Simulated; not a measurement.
## Geometry relaxation of Cl (part 1 of 2)

- system: Cl (I4₁/amd, 2 atoms in the cell)
- method: DFT, LDA, PAW with the program's default frozen-core files, scalar-relativistic, no spin polarisation

The structure was built on a prototype by a generator; it need not be a known phase. Its volume is 0.43 times that of the source entry. It belongs to a series of runs on one base structure; here: beta_tin relaxed under pressure, PAW files. Figures and captions count atoms from 1; the log counts them from 0 in places.

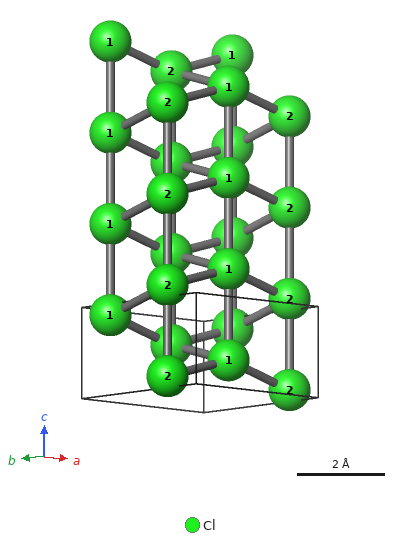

**Figure 1.** The input geometry (ball-and-stick view of the cell 2 times as large as that of the calculation, set on its symmetry axes, repeated 1 × 1 × 4, seen at an oblique angle; atoms are numbered from 1 in the order of the input). An atom can appear more than once, as a periodic image. Near neighbours in the periodic cell (some may lie outside the picture): Cl has 6 Cl at 2.00 to 2.12 Å.

Key numbers

- outcome: converged
- space group (tolerance 0.01 Å): I4₁/amd (141)
- electrons treated: 14
- free energy: −2075.8801 eV
- Fermi energy: 24.474 eV
- pressure: 290.01 GPa
- final volume: 15.86 Å³
- largest force (length of the vector) at the end: under 0.001 eV/Å
- final cell: a = 2.970 Å, b = 2.970 Å, c = 2.970 Å, α = 96.76°, β = 96.76°, γ = 139.87°
- hardware: 1 thread of Intel Xeon (Sapphire Rapids), 32 GiB of memory available, shared host
- wall time: 48 s
- peak memory: 0.45 GiB

The cell was relaxed to the target pressure of the input; what is minimised is then the enthalpy E + pV.

Input
```yaml
crystal:
  lattice:
    - [-1.9265387305, 1.9265387305, 1.0595963018]
    - [1.9265387305, -1.9265387305, 1.0595963018]
    - [1.9265387305, 1.9265387305, -1.0595963018]
  atoms:
    - { symbol: Cl, position: [-0.375, -0.125, -0.25] }
    - { symbol: Cl, position: [0.375, 0.125, 0.25] }
kpoints:
  mp_grid: { grid: [19, 19, 19] }
scf:
  occupations: { method: fermi_dirac, width: 0.1 }
hamiltonian:
  xc: lda
  pseudopotentials: { kind: paw }
output:
  forces: true
  stress: true
  eigenvalues: true
  write_density: true
  write_potential: true
  elf: true
  volumetric_format: npy
relax:
  f_tol: 0.005
  max_steps: 40
  cell: { p_target: 290.0, stress_tol: 0.145 }
```

Command:
```bash
dft run input.yaml --threads 1 --pin off --max-ram 3584MiB --backend cpu --events-out ev --progress --plain --runs-dir out
```

Output
```
Engine: dft, x86_64-unknown-linux-gnu
Pseudopotentials: kind: paw
Pseudopotential: Cl, paw, valence charge 7, recommended cutoff 420 eV (normal), Cl.paw
Functional definition: SPW92
  exchange = slater_x
  correlation = pw_c
Crystal: 2 atoms, lattice volume = 15.731 Å³
Basis set: ecut = 420 eV, 311 PW (Γ)
Bands: 11, of which v1, the nominal top of the filled ones, is band 7 counted from 1 (6 counted from 0)
Symmetry: 16 space group operations
Space group: I41/amd (ITA 141), of the structure as read, at distance tolerance 2.5e-5 Å
k-points: 550 of 6859
Non-local potential: Cl, projectors of the file, l = 0: 2, l = 1: 2, l = 2: 2
PAW form: soft (Blöchl's): semilocal exchange-correlation on the pseudo side does not see the compensation charge
PAW frozen core: Cl, regenerated for the run's functional, and the local potential with it (the file was generated under x = pbe(κ = 0.804, μ = 0.2195149727645171), c = pbe(β = 0.06672455060314922))
PAW one-centre angular grid: Cl, 110 points (default); XC on 64 Gauss nodes
Initial density: superposition of atomic densities (neutral atoms: chi_scale 0, normalization atom), corrected by the library's trained network
Initial wavefunctions: pseudopotential atomic-orbital guess
Functional: x = slater, c = lda
SCF iter   1: F=—  HF=-2075.627255 eV  |F-HF|=—  |Δ(HF+E_count)|=         —  Δρ=3.13e-2  dr2=9.89e-2  ethr=1.77e-3  ⟨swp⟩=5.1  Hψ=41283  notcnv=0
preconditioner: auto → none  [metal: Δε(μ)=0.011 eV  Ē_g=17.903 eV  σ=0.100 eV  W_gap=0.03  n_scr=4 (ndim 8)  ℏωp=35.0 eV  f_vac=0.001  D(μ)=0.73/eV (n_scr^D=4)  sad-step TF]
SCF iter   2: F=—  HF=-2075.598679 eV  |F-HF|=—  |Δ(HF+E_count)|=   2.86e-2  Δρ=1.87e-2  dr2=3.60e-2  ethr=7.06e-4  ⟨swp⟩=1.2  Hψ=10612  notcnv=0  defer=19
SCF iter   3: F=—  HF=-2075.582527 eV  |F-HF|=—  |Δ(HF+E_count)|=   1.62e-2  Δρ=1.13e-3  dr2=6.70e-5  ethr=2.57e-4  ⟨swp⟩=3.0  Hψ=11884  notcnv=0  defer=20
SCF iter   4: F=—  HF=-2075.582585 eV  |F-HF|=—  |Δ(HF+E_count)|=   5.81e-5  Δρ=1.87e-4  dr2=3.02e-6  ethr=4.79e-7  ⟨swp⟩=2.1  Hψ=9481  notcnv=0  defer=24
iter 5 did not close the SCF: its close was put off for the readings that it lacked (scf_convergence_deferred on its scf_iter line)
SCF iter   5: F=-2075.582584 eV  HF=-2075.582584 eV  |F-HF|=1.23e-8  |Δ(HF+E_count)|=   1.34e-6  Δρ=2.82e-5  dr2=4.28e-8  ethr=2.16e-8  ⟨swp⟩=2.2  Hψ=9754  notcnv=0  defer=24
SCF iter   6: F=-2075.582584 eV  HF=-2075.582584 eV  |F-HF|=3.47e-10  |Δ(HF+E_count)|=   9.63e-9  Δρ=2.50e-6  dr2=5.96e-10  ethr=3.06e-10  ⟨swp⟩=5.9  Hψ=33013  notcnv=0
SCF 1 converged in 6 iterations: F = -2075.582584 eV  dr2 = 5.96e-10
  greatest PAW one-centre occupation: 0.943 electrons in one spin orbital (limit 2), on the Cl atom at site 1 (counted from 0), in its partial waves of l = 0
relax step   1: F+E_penalty+E_count = -2075.58258382 eV  Δ(F+E_penalty+E_count) = +0.000e0 eV  max|allowed force component| = 6.939e-17 eV/Å  Δτ_max = 0.0000 Å  P = +295.257 GPa  Ω = 15.731 Å³  (6 SCF iters, dr2 threshold 1.00e-7 eV, accepted)
Crystal: 2 atoms, lattice volume = 15.867 Å³
Initial density: handed on by an earlier stage of this run
Initial wavefunctions: those handed on with the density
iter 1 solved again at ethr=4.18e-6 eV; its pass at ethr=3.10e-3 eV (dr2=5.85e-4 eV) is discarded
SCF iter   1: F=—  HF=-2075.855572 eV  |F-HF|=—  |Δ(HF+E_count)|=         —  Δρ=3.42e-3  dr2=5.79e-4  ethr=4.18e-6  ⟨swp⟩=1.9  Hψ=46387  notcnv=0
preconditioner: auto → none  [metal: Δε(μ)=0.009 eV  Ē_g=17.836 eV  σ=0.100 eV  W_gap=0.02  n_scr=4 (ndim 8)  ℏωp=34.9 eV  f_vac=0.001  D(μ)=0.74/eV (n_scr^D=4)]
SCF iter   2: F=—  HF=-2075.855431 eV  |F-HF|=—  |Δ(HF+E_count)|=   1.40e-4  Δρ=1.44e-3  dr2=8.66e-5  ethr=4.14e-6  ⟨swp⟩=1.0  Hψ=6050  notcnv=0
SCF iter   3: F=—  HF=-2075.855418 eV  |F-HF|=—  |Δ(HF+E_count)|=   1.33e-5  Δρ=1.39e-4  dr2=7.07e-7  ethr=6.19e-7  ⟨swp⟩=1.2  Hψ=6456  notcnv=0
SCF iter   4: F=-2075.855418 eV  HF=-2075.855418 eV  |F-HF|=2.55e-9  |Δ(HF+E_count)|=   1.71e-7  Δρ=8.22e-6  dr2=4.57e-9  ethr=1.43e-9  ⟨swp⟩=8.9  Hψ=44902  notcnv=0
SCF 2 converged in 4 iterations: F = -2075.855418 eV  dr2 = 4.57e-9
relax step   2: F+E_penalty+E_count = -2075.85541824 eV  Δ(F+E_penalty+E_count) = -2.728e-1 eV  max|allowed force component| = 3.469e-17 eV/Å  Δτ_max = 0.0000 Å  P = +288.715 GPa  Ω = 15.867 Å³  energy of the carried Pulay correction = -2.226e-5 eV  (4 SCF iters, dr2 threshold 2.00e-7 eV, accepted)
Crystal: 2 atoms, lattice volume = 15.953 Å³
Basis set: ecut = 420 eV, 303 PW (Γ)
iter 1 solved again at ethr=6.32e-5 eV; its pass at ethr=3.10e-3 eV (dr2=8.85e-3 eV) is discarded
SCF iter   1: F=—  HF=-2076.033198 eV  |F-HF|=—  |Δ(HF+E_count)|=         —  Δρ=1.33e-2  dr2=8.50e-3  ethr=6.32e-5  ⟨swp⟩=1.1  Hψ=51364  notcnv=0
preconditioner: auto → none  [metal: Δε(μ)=0.013 eV  Ē_g=17.918 eV  σ=0.100 eV  W_gap=0.03  n_scr=4 (ndim 8)  ℏωp=34.8 eV  f_vac=0.001  D(μ)=0.75/eV (n_scr^D=4)]
SCF iter   2: F=—  HF=-2076.031048 eV  |F-HF|=—  |Δ(HF+E_count)|=   2.15e-3  Δρ=5.80e-3  dr2=1.37e-3  ethr=6.07e-5  ⟨swp⟩=1.0  Hψ=6050  notcnv=0
SCF iter   3: F=—  HF=-2076.030773 eV  |F-HF|=—  |Δ(HF+E_count)|=   2.74e-4  Δρ=5.42e-4  dr2=1.10e-5  ethr=9.81e-6  ⟨swp⟩=1.7  Hψ=8167  notcnv=0
SCF iter   4: F=—  HF=-2076.030775 eV  |F-HF|=—  |Δ(HF+E_count)|=   1.42e-6  Δρ=1.11e-5  dr2=5.00e-9  ethr=1.43e-9  ⟨swp⟩=7.6  Hψ=44127  notcnv=0
SCF iter   5: F=-2076.030775 eV  HF=-2076.030775 eV  |F-HF|=1.18e-11  |Δ(HF+E_count)|=  9.64e-10  Δρ=1.56e-6  dr2=8.20e-11  ethr=3.57e-11  ⟨swp⟩=4.7  Hψ=30360  notcnv=0
SCF 3 converged in 5 iterations: F = -2076.030775 eV  dr2 = 8.20e-11
  greatest PAW one-centre occupation: 0.942 electrons in one spin orbital (limit 2), on the Cl atom at site 1 (counted from 0), in its partial waves of l = 0
relax step   3: F+E_penalty+E_count = -2076.03077487 eV  Δ(F+E_penalty+E_count) = -1.754e-1 eV  max|allowed force component| = 1.388e-17 eV/Å  Δτ_max = 0.0000 Å  P = +287.078 GPa  Ω = 15.953 Å³  energy of the carried Pulay correction = -2.347e-5 eV  (5 SCF iters, dr2 threshold 2.00e-7 eV, accepted)
Crystal: 2 atoms, lattice volume = 15.741 Å³
iter 1 solved again at ethr=4.65e-6 eV; its pass at ethr=3.10e-3 eV (dr2=6.51e-4 eV) is discarded
SCF iter   1: F=—  HF=-2075.667155 eV  |F-HF|=—  |Δ(HF+E_count)|=         —  Δρ=3.70e-3  dr2=6.75e-4  ethr=4.65e-6  ⟨swp⟩=2.3  Hψ=49589  notcnv=0
preconditioner: auto → none  [metal: Δε(μ)=0.019 eV  Ē_g=17.980 eV  σ=0.100 eV  W_gap=0.05  n_scr=4 (ndim 8)  ℏωp=35.0 eV  f_vac=0.001  D(μ)=0.68/eV (n_scr^D=4)]
SCF iter   2: F=—  HF=-2075.666981 eV  |F-HF|=—  |Δ(HF+E_count)|=   1.74e-4  Δρ=1.60e-3  dr2=1.05e-4  ethr=4.65e-6  ⟨swp⟩=1.0  Hψ=6128  notcnv=0
SCF iter   3: F=—  HF=-2075.666963 eV  |F-HF|=—  |Δ(HF+E_count)|=   1.82e-5  Δρ=1.44e-4  dr2=8.09e-7  ethr=7.53e-7  ⟨swp⟩=2.0  Hψ=9357  notcnv=0
SCF iter   4: F=-2075.666963 eV  HF=-2075.666963 eV  |F-HF|=3.22e-9  |Δ(HF+E_count)|=   4.08e-9  Δρ=7.02e-6  dr2=4.89e-9  ethr=1.43e-9  ⟨swp⟩=8.9  Hψ=44481  notcnv=0
SCF 4 converged in 4 iterations: F = -2075.666963 eV  dr2 = 4.89e-9
relax step   4: F+E_penalty+E_count = -2075.66696257 eV  Δ(F+E_penalty+E_count) = +3.638e-1 eV  max|allowed force component| = 0.000e0 eV/Å  Δτ_max = 0.0000 Å  P = +295.791 GPa  Ω = 15.741 Å³  energy of the carried Pulay correction = +1.100e-5 eV  (4 SCF iters, dr2 threshold 2.00e-7 eV, accepted)
Crystal: 2 atoms, lattice volume = 15.864 Å³
iter 1 solved again at ethr=9.36e-7 eV; its pass at ethr=3.10e-3 eV (dr2=1.31e-4 eV) is discarded
SCF iter   1: F=—  HF=-2075.891919 eV  |F-HF|=—  |Δ(HF+E_count)|=         —  Δρ=1.28e-3  dr2=9.46e-5  ethr=9.36e-7  ⟨swp⟩=2.5  Hψ=46721  notcnv=0
preconditioner: auto → none  [metal: Δε(μ)=0.013 eV  Ē_g=17.900 eV  σ=0.100 eV  W_gap=0.03  n_scr=4 (ndim 8)  ℏωp=34.9 eV  f_vac=0.001  D(μ)=0.69/eV (n_scr^D=4)]
SCF iter   2: F=—  HF=-2075.891911 eV  |F-HF|=—  |Δ(HF+E_count)|=   7.91e-6  Δρ=5.74e-4  dr2=1.58e-5  ethr=6.76e-7  ⟨swp⟩=1.0  Hψ=6097  notcnv=0
SCF iter   3: F=-2075.891912 eV  HF=-2075.891912 eV  |F-HF|=2.40e-9  |Δ(HF+E_count)|=   1.04e-6  Δρ=5.41e-5  dr2=1.76e-7  ethr=1.43e-9  ⟨swp⟩=7.6  Hψ=39696  notcnv=0
SCF 5 converged in 3 iterations: F = -2075.891912 eV  dr2 = 1.76e-7
relax step   5: F+E_penalty+E_count = -2075.89191241 eV  Δ(F+E_penalty+E_count) = -2.249e-1 eV  max|allowed force component| = 6.939e-18 eV/Å  Δτ_max = 0.0000 Å  P = +289.683 GPa  Ω = 15.864 Å³  energy of the carried Pulay correction = -1.287e-5 eV  (3 SCF iters, dr2 threshold 2.00e-7 eV, accepted)
Crystal: 2 atoms, lattice volume = 15.858 Å³
iter 1 solved again at ethr=5.63e-10 eV; its pass at ethr=3.10e-3 eV (dr2=7.89e-8 eV) is discarded
SCF iter   1: F=—  HF=-2075.880047 eV  |F-HF|=—  |Δ(HF+E_count)|=         —  Δρ=2.40e-5  dr2=4.85e-8  ethr=5.63e-10  ⟨swp⟩=3.1  Hψ=46382  notcnv=0
preconditioner: auto → none  [metal: Δε(μ)=0.012 eV  Ē_g=17.905 eV  σ=0.100 eV  W_gap=0.03  n_scr=4 (ndim 8)  ℏωp=34.9 eV  f_vac=0.001  D(μ)=0.69/eV (n_scr^D=4)]
SCF iter   2: F=-2075.880047 eV  HF=-2075.880047 eV  |F-HF|=2.87e-9  |Δ(HF+E_count)|=   1.91e-8  Δρ=9.30e-6  dr2=5.81e-9  ethr=3.46e-10  ⟨swp⟩=7.0  Hψ=29943  notcnv=0
SCF 6 converged in 2 iterations: F = -2075.880047 eV  dr2 = 5.81e-9
relax step   6: F+E_penalty+E_count = -2075.88004696 eV  Δ(F+E_penalty+E_count) = +1.187e-2 eV  max|allowed force component| = 6.939e-17 eV/Å  Δτ_max = 0.0000 Å  P = +290.004 GPa  Ω = 15.858 Å³  energy of the carried Pulay correction = -1.163e-5 eV  (2 SCF iters, dr2 threshold 2.00e-7 eV, accepted)
Initial wavefunctions: pseudopotential atomic-orbital guess (no wavefunctions were taken with the density)
iter 1 solved again at ethr=3.35e-8 eV; its pass at ethr=3.10e-3 eV (dr2=4.69e-6 eV) is discarded
SCF iter   1: F=—  HF=-2075.880124 eV  |F-HF|=—  |Δ(HF+E_count)|=         —  Δρ=5.64e-5  dr2=4.29e-8  ethr=3.35e-8  ⟨swp⟩=3.1  Hψ=59842  notcnv=0
SCF iter   2: F=—  HF=-2075.880125 eV  |F-HF|=—  |Δ(HF+E_count)|=   8.72e-7  Δρ=2.81e-5  dr2=1.03e-8  ethr=3.07e-10  ⟨swp⟩=1.5  Hψ=6743  notcnv=0
SCF iter   3: F=-2075.880125 eV  HF=-2075.880125 eV  |F-HF|=1.36e-12  |Δ(HF+E_count)|=   8.70e-9  Δρ=5.76e-7  dr2=7.64e-12  ethr=1.20e-12  ⟨swp⟩=5.4  Hψ=31325  notcnv=0
SCF 7 converged in 3 iterations: F = -2075.880125 eV  dr2 = 7.64e-12
relax step   7: F+E_penalty+E_count = -2075.88012455 eV  Δ(F+E_penalty+E_count) = -7.759e-5 eV  max|allowed force component| = 5.551e-17 eV/Å  Δτ_max = 0.0000 Å  P = +290.010 GPa  Ω = 15.858 Å³  stress off target by 2.73e-2 GPa  SCF on the basis re-selected at this cell (its energy is not comparable with the rows above)  (3 SCF iters)
```

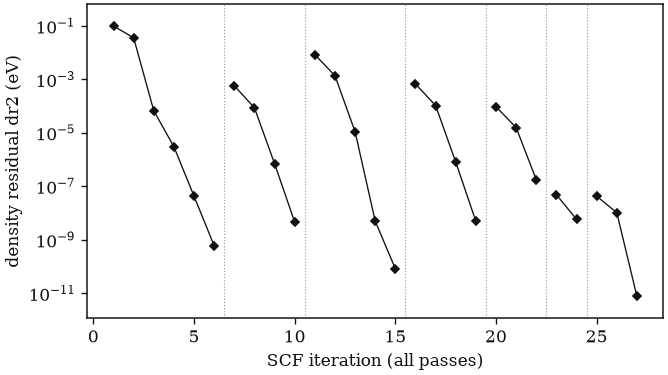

**Figure 2.** Convergence of the self-consistent field: density residual dr2 against the SCF iteration. The dotted lines part the SCF passes of the relaxation: geometry steps, rejected trials and re-solves on a re-selected basis. The 7 passes take 2 to 6 iterations each, 27 in all.

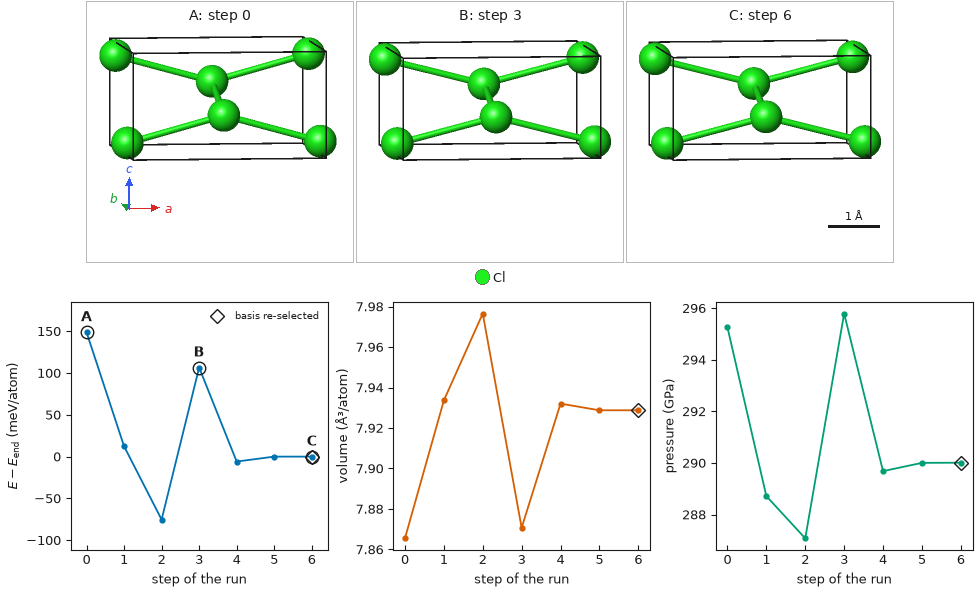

**Figure 3.** Frames of the relaxation (ball-and-stick view of the cell 2 times as large as that of the calculation, set on its symmetry axes, seen at an oblique angle) above the curves, on which the letters mark them (the first geometry is step 0 here and step 1 in the log).
